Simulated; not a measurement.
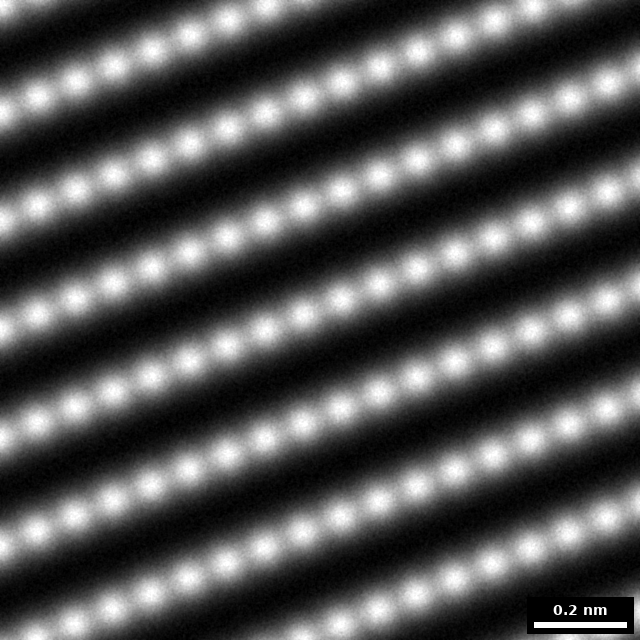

iDPC-like image of Ti (Im-3m, No. 229). Simulated as the projected potential of neutral atoms (B = 0.3 Å²) blurred by a 0.50 Å probe, the thin-sample limit of integrated differential phase contrast. Shot noise was added. Structure used: the end point of a relaxation (final pressure about 19 GPa) with DFT, PAW plane waves, r2scan; the starting structure was generated, so it need not be a known form of this composition.

```cif
data_structure
_symmetry_space_group_name_H-M 'Im-3m'
_symmetry_Int_Tables_number 229
_cell_length_a 3.1097
_cell_length_b 3.1097
_cell_length_c 3.1097
_cell_angle_alpha 90.000
_cell_angle_beta 90.000
_cell_angle_gamma 90.000
_cell_volume 30.07
loop_
_atom_site_label
_atom_site_type_symbol
_atom_site_symmetry_multiplicity
_atom_site_Wyckoff_symbol
_atom_site_fract_x
_atom_site_fract_y
_atom_site_fract_z
_atom_site_occupancy
Ti1 Ti 2 a 0.00000 0.00000 0.00000 1
```

> Along which zone axis is the crystal seen: [221], [211] or [111]? (Directions equivalent by symmetry count as one.)

[211]. The projected cells are 0.73 × 2.20 Å, 90° for [221]; 0.90 × 2.20 Å, 90° for [211]; 2.54 × 2.54 Å, 120° for [111], and the image repeats as the [211] one does.

Cost: the run behind this took 6.3 s of wall time on 2 threads of Arm Neoverse V1. Command: `dft run input.yaml --threads 2 --pin off --max-ram 3584MiB --backend cpu --events-out ev --progress --plain --runs-dir out`. The host was shared with other jobs. The program was a development build.
